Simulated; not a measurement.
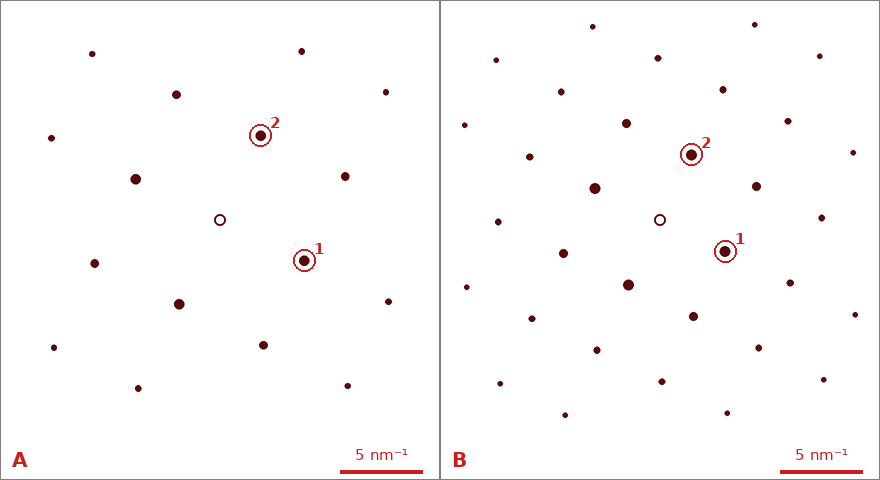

Kinematic electron diffraction patterns (300 kV, B = 0.5 Å², same scale) along [110] of the run's own cell, for the start and the end of one relaxation of Cd2S with the program, DFT PBE, scalar-relativistic, plane waves, PAW. k mesh 12×12×12. The start is a generated model structure, and the relaxation ends in the nearest stationary point of its symmetry, not necessarily the ground state. Spot 1 is -1 1 -1 and spot 2 is -1 1 1 in both.

Start structure:

```yaml
crystal:
  lattice:
    - [-2.25324, 2.25324, 7.83444]
    - [2.25324, -2.25324, 7.83444]
    - [2.25324, 2.25324, -7.83444]
  atoms:
    - { symbol: Cd, position: [0.41650, 0.41650, 0.00000] }
    - { symbol: Cd, position: [0.16650, 0.66650, 0.50000] }
    - { symbol: Cd, position: [0.33350, 0.83350, 0.50000] }
    - { symbol: Cd, position: [0.58350, 0.58350, 0.00000] }
    - { symbol: S, position: [0.00000, 0.00000, 0.00000] }
    - { symbol: S, position: [0.75000, 0.25000, 0.50000] }
```

### Which pattern belongs to the start structure, and which to the relaxed one?

B is the start: its cell gives d(1) = 2.253 Å, d(2) = 2.253 Å and an angle of 90.0°. A is the relaxed structure, with d(1) = 1.740 Å (-22.8 %), d(2) = 1.740 Å (-22.8 %) and 90.0°.

### Summarise the relaxation behind the change.

The volume changed by -16.0 % to 22.27 Å³ an atom; with the mean shift removed, the atoms moved by up to 0.28 Å relative to the cell; the space group stayed I4_1/amd (No. 141); the free energy fell by 540 meV an atom. Relaxed cell: a = 11.308 Å, b = 11.308 Å, c = 11.308 Å, α = 162.30°, β = 162.30°, γ = 25.13°.

Run time: the PBE cell relaxation behind this (6 atoms in its input) took 6.4 min on one thread of AMD EPYC 9B45 (Zen 5), with a peak memory of 1.1 GiB. The command was `dft run input.yaml --threads 1 --pin off --max-ram 2560MiB --backend cpu --events-out ev --progress --plain --runs-dir out`. The host was shared with other jobs. The program was a development build.
